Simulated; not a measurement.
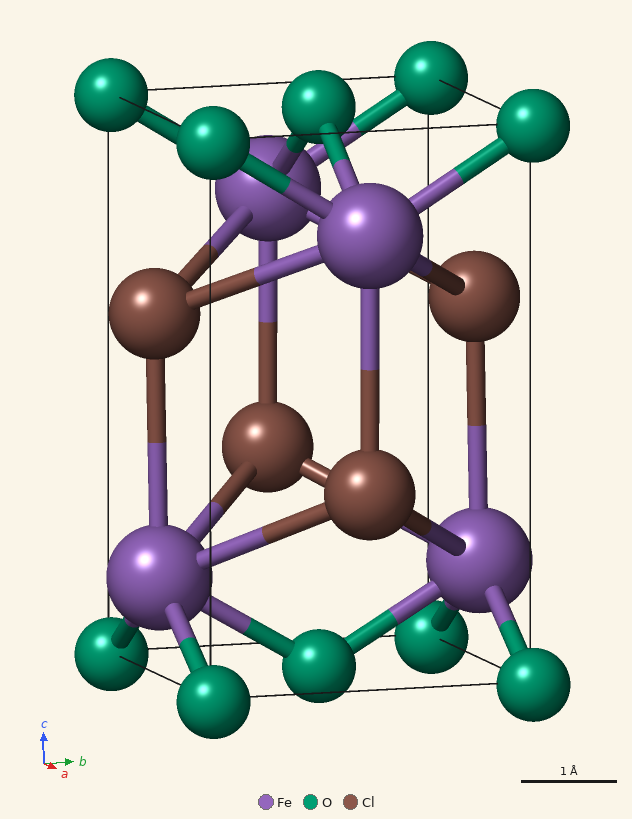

Ball-and-stick representation of a periodic structure, projected slightly off an axis. Atoms at the boundary of the unit cell (the box) are drawn once for each face, edge or corner they touch. Cell: a = 3.57 Å, b = 3.56 Å, c = 5.99 Å, α = 89.69°, β = 90.11°, γ = 90.25°.

About the cell: it is a generated cell, made by substituting some atoms of a known structure, with the atoms shaken, and it is unrelaxed. The program was used for an electronic-structure calculation on it.

Q: What does the picture show?

A: The solid is FeClO. All rotations and mirrors are lost; the group is P1. It is a distorted form of a primitive tetragonal structure, space group P4/nmm (No. 129) within 0.25 Å: PbFCl type. Cell content 2 Fe, 2 Cl, 2 O; Z = 2. Fe bonds to five Cl and four O (about 2.6 to 2.8 Å to Cl, 2.0 to 2.1 Å to O). The coordination shell of O holds four Fe in a distorted tetrahedral arrangement at about 2.0 to 2.1 Å. Around each Cl lie five Fe at about 2.6 to 2.8 Å. The bonds build a three-dimensional framework.

The calculation used DFT, PAW plane waves, PBE+U, with a 420 eV plane-wave basis, k-point mesh 5×5×3, cold smearing of 0.013 eV, U_eff = 5.95 eV on Fe d, collinear spins.

Q: Which atoms carry magnetic moments in this run, and how do they order?

A: The state reached is antiferromagnetic. Sizes: Fe 3.8 to 3.9 μB; net moment 0.0 μB in the run's cell of 6 atoms.

Q: Is the electronic structure metallic or gapped?

A: A semiconductor at this level, with a gap of 1.08 eV on the k-mesh.

Q: How are the electrons shared out in a Bader analysis?

A: Fe +1.74 e; Cl -0.65 e; O -1.10 e.

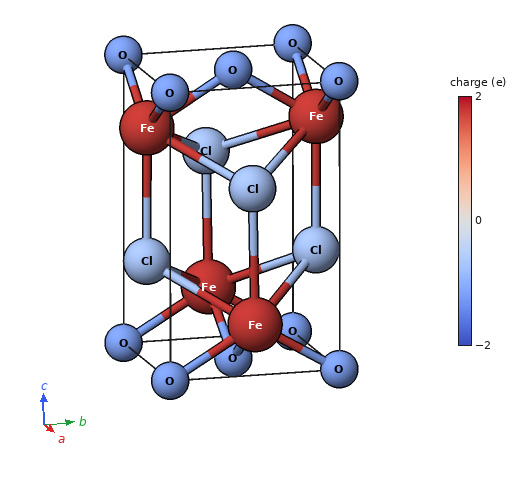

The atoms coloured by those charges. The run's cell of 6 atoms is drawn, so axes and origin can differ from the first picture.

Q: Can this geometry be taken as optimised?

A: No. The largest force is 1.41 eV/Å, on Cl. The pressure is 9.3 GPa, so the cell would expand. The stress isn't hydrostatic: its largest component is 12.4 GPa in size.

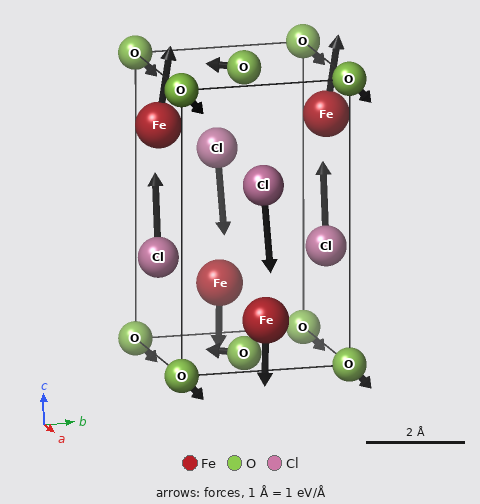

The forces as arrows. The run's cell of 6 atoms is drawn, so axes and origin can differ from the first picture.

The run behind this (6 atoms in its input) needed 79 s of wall time on one thread (processor not recorded). The program was a development build.
